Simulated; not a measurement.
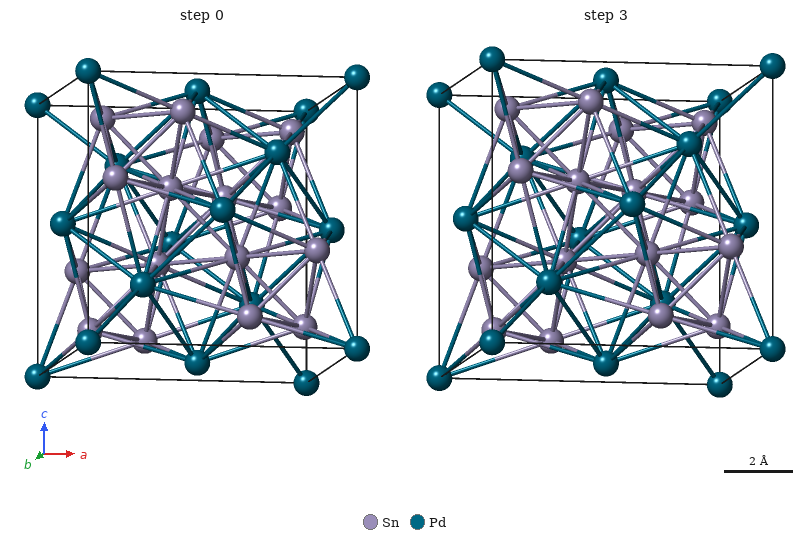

The structure of crystalline Sn2Pd (built on the cubic Laves (C15)_227 type) (coarse preliminary run) before (left) and after (right) a relaxation, at one scale.

Style: ball-and-stick. Shown: the conventional cell (4 times the calculation's cell), from a free direction. Lengths and directions refer to the drawn axes.

Case: cubic Laves (C15) type (Fd-3m, No. 227).

Method: DFT PBE, scalar-relativistic, plane waves, PAW. Settings: plane-wave cutoff 420 eV; k-point mesh 4 × 4 × 4; occupations gaussian; smearing width 0.1 eV; no spin polarisation; cell and atoms relaxed; force threshold 0.04 eV/Å; at most 70 steps.

### Summarise the run.

The atoms keep their places relative to the cell (all moves are under 0.005 Å). The volume changes by +13.4 %, with a = b = c 8.093 → 8.440 Å (+4.3 %). Near-neighbour distances that change, for instance: Pd–Pd 3.504 → 3.655 Å, Pd–Sn 3.355 → 3.499 Å, Sn–Sn 2.861 → 2.984 Å. The space group stays Fd-3m (No. 227). The energy falls by 0.442 eV per cell of the calculation in 2 accepted moves (3 points after the start). All forces vanish by symmetry, so only the cell relaxes. Pressure: 9.38 GPa at the start and −0.27 GPa at the end. At 1 point the geometry stayed and the basis and grid were re-selected for the new cell (energy shift of 5.0 meV per cell of the calculation at most each time).

The PBE cell relaxation behind this (6 atoms in its input) took 30 s of wall time on one thread of Arm Neoverse N1, with a peak memory of 0.41 GiB. Command: `dft run input.yaml --threads 1 --pin off --max-ram 2560MiB --backend cpu --events-out ev --progress --plain --runs-dir out`. The host was shared, so the time is rough. The program was a development build.
